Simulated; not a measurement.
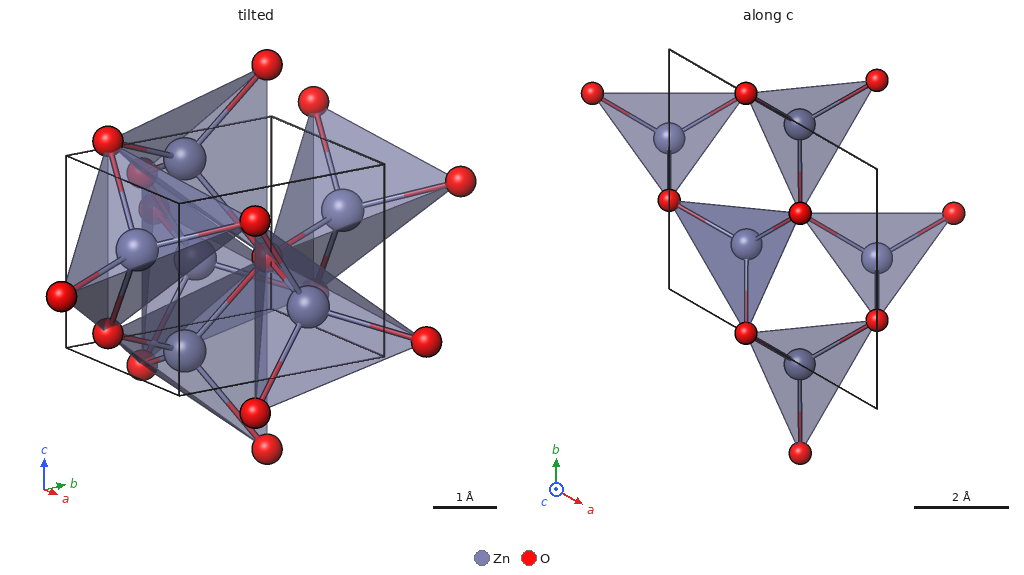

Polyhedral representation of a periodic structure, projected slightly off an axis and along the c axis. The parallelepiped is the conventional unit cell. Some atoms of the next cells are drawn as well.

ZnO, space group P3_221 (No. 154), a = 5.157 Å, b = 5.157 Å, c = 3.108 Å, α = 90.00°, β = 90.00°, γ = 120.00°. It derives from a structure type filled with these elements by a generator (whether the compound takes this form wasn't checked). Earlier steps of the study may have refined or changed the cell and positions. An electronic-structure calculation with the program was run on it.

This one geometry was computed with an electronic-structure code (DFT, plane waves, PAW) at three levels of theory: PBE, PBEsol and r2SCAN.

**Which level gives the highest pressure at this volume, and what does that say about its equilibrium volume?**

Highest: PBE (0.0 GPa), which points to the largest equilibrium volume. Lowest, with the smallest volume: PBEsol (-6.2 GPa) and r2SCAN (-6.0 GPa). Levels within 0.5 GPa of each other can't be told apart.

**How does the band gap change with the level of theory?**

PBEsol: a gap of 0.63 eV, direct; PBE: a gap of 0.72 eV, direct; r2SCAN: a gap of 1.17 eV, direct.

**Collect the results in a table.**

| level | cutoff (eV) | k-mesh of the run's cell | gap (eV) | pressure (GPa) |
| --- | --- | --- | --- | --- |
| PBE | 420 | 6×6×10 | 0.72 | 0.0 |
| PBEsol | 420 | 6×6×10 | 0.63 | -6.2 |
| r2SCAN | 500 | 6×6×10 | 1.17 | -6.0 |

Gaps are taken on the k-mesh, the band path or extra points of each run.

Wall-clock times with 6 atoms in the input: PBEsol single point, 2.6 min; PBE single point, 2.6 min; r2SCAN single point, 3.8 min. They ran on one thread of Arm Neoverse V1. Launch command: `dft run input.yaml --threads 1 --pin off --max-ram 2560MiB --backend cpu --events-out ev --progress --plain --runs-dir out`. Each time covers all that its run computed. The hosts were shared, and the program was a development build.
